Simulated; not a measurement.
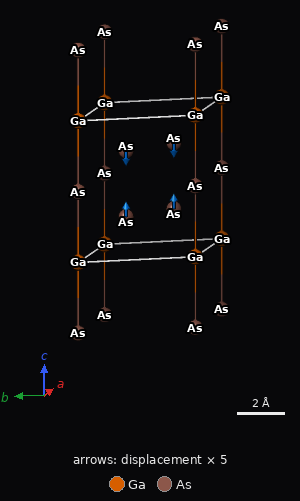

A relaxation of solid GaAs5 (a generated structure, set up in P6/mmm) (coarse preliminary run). The starting structure is drawn; blue arrows show the displacements (the part carried along by the change of the cell is left out), magnified 5 times.

Style: ball-and-stick. Shown: the cell of the calculation, from a free direction.

Theory: DFT PBE, scalar-relativistic, plane waves, PAW. (plane-wave cutoff 420 eV; k-point mesh 6 × 6 × 4; occupations gaussian; smearing width 0.1 eV; no spin polarisation; cell and atoms relaxed; force threshold 0.04 eV/Å; at most 70 steps)

Q: What did the optimiser do to the structure, and how much energy did it gain?

A: The largest moves relative to the cell, 0.14 Å, are those of As atoms. Ga stays in place. The volume changes by −13.0 %, with a = b 5.229 → 4.966 Å (−5.0 %), c 6.102 → 5.889 Å (−3.5 %). Some distances before and after: As–As 2.863 → 2.474 Å, As–Ga 3.051 → 2.945 Å. The space group stays P6/mmm (No. 191). Over 4 accepted moves (6 points after the start) the energy falls by 167 meV per atom. The largest force component goes from 0.81 to 0.00053 eV/Å. Pressure: −8.87 GPa at the start and 0.01 GPa at the end. The line search rejected the trial step at point 2 of the run, counted from 0. At 1 point the geometry stayed and the basis and grid were re-selected for the new cell (energy shift of 0.4 meV per atom at most each time).

Time and hardware: the PBE cell relaxation behind this (6 atoms in its input) took 72 s of wall time on one thread of Intel Xeon Platinum 8259CL (Skylake/Cascade Lake), with a peak memory of 0.54 GiB. Launch command: `dft run input.yaml --threads 1 --pin off --max-ram 2560MiB --backend cpu --events-out ev --progress --plain --runs-dir out`. The host was shared, and the program was a development build.
